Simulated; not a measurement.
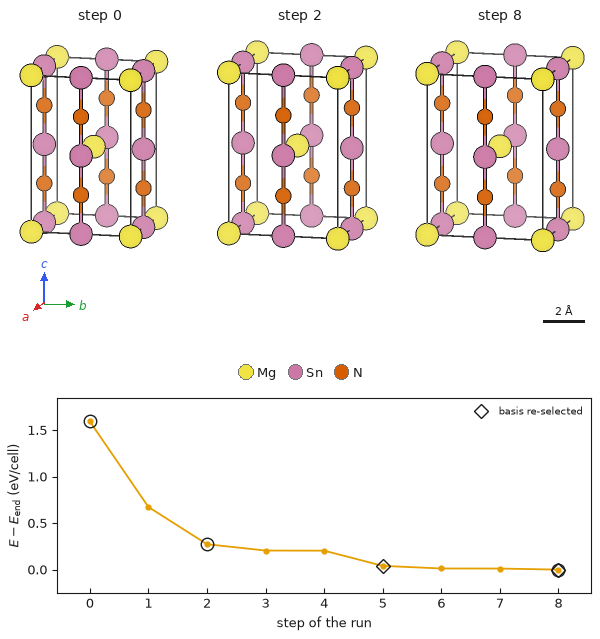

Frames of a relaxation of a crystal of MgSn$_{2}$N$_{2}$ (a generated structure, set up in I4/mmm) (coarse preliminary run), marked on the history of the run. Style: ball-and-stick. Shown: the conventional cell (2 times the calculation's cell), slightly off an axis. Lengths and directions refer to the drawn axes.

All numbers below come from an electronic-structure code, DFT PBE, scalar-relativistic, plane waves, PAW.

The input:
```yaml
crystal:
  lattice:
    - [-2.53074038, 2.53074038, 3.92808609]
    - [2.53074038, -2.53074038, 3.92808609]
    - [2.53074038, 2.53074038, -3.92808609]
  atoms:
    - { symbol: Mg, position: [0.0, 0.0, 0.0] }
    - { symbol: Sn, position: [0.5, 0.0, 0.5] }
    - { symbol: Sn, position: [0.0, 0.5, 0.5] }
    - { symbol: "N", position: [0.75, 0.25, 0.5] }
    - { symbol: "N", position: [0.25, 0.75, 0.5] }
basis:
  ecutwfc: 420
kpoints:
  mp_grid: { grid: [6, 6, 6] }
hamiltonian:
  xc: pbe
scf:
  occupations: { method: gaussian, width: 0.1 }
  lower_state_search: "off"
output:
  forces: true
  stress: true
  eigenvalues: true
relax:
  adjacent_minimum: "off"
  f_tol: 0.04
  max_steps: 70
  cell: { stress_tol: 0.4 }
```

Launched with:
```bash
dft run input.yaml --threads 1 --pin off --max-ram 2560MiB --backend cpu --events-out ev --progress --plain --runs-dir out
```

What happens along the run?

Answer. The atoms keep their places relative to the cell (all moves are under 0.005 Å). Cell: a = b 5.061 → 5.902 Å (+16.6 %), c 7.856 → 8.089 Å (+3.0 %). Volume +40.0 %. Near-neighbour distances that change, for instance: Mg1–Sn2 2.531 → 2.951 Å, Sn2–N4 1.964 → 2.022 Å. The space group stays I4/mmm (No. 139). Over 6 accepted moves (8 points after the start) the energy falls by 1.593 eV per cell of the calculation. All forces vanish by symmetry, so only the cell relaxes. The pressure goes from 16.79 to 0.02 GPa. The SCF was repeated twice at an unchanged geometry on a basis and grid sized afresh for the cell, which shifted the energy by 0.163 eV per cell of the calculation at most. Energy changes below include the shifts from bases selected anew. From step 0 to 2: volume +24.0 %, energy −1.320 eV per cell of the calculation. From step 2 to 8: volume +12.9 %, energy −0.273 eV per cell of the calculation.

| step | E − E(0), meV/atom | pressure, GPa | volume, Å³/atom | note |
| --- | --- | --- | --- | --- |
| 0 | 0.00 | 16.79 | 20.126 |  |
| 1 | -183.95 | 7.77 | 22.536 |  |
| 2 | -264.09 | 2.17 | 24.957 |  |
| 3 | -277.65 | 0.25 | 26.313 |  |
| 4 | -277.91 | 0.00 | 26.587 |  |
| 5 | -310.58 | 1.23 | 26.587 | same geometry, new basis |
| 6 | -316.26 | 0.34 | 27.627 |  |
| 7 | -316.40 | 0.01 | 28.180 |  |
| 8 | -318.69 | 0.02 | 28.180 | same geometry, new basis |

Cost: the PBE cell relaxation behind this (5 atoms in its input) took 51 s of wall time on one thread of Intel Xeon at 2.7 GHz, with a peak memory of 0.48 GiB. The host was shared, so the time is rough. The program was a development build.
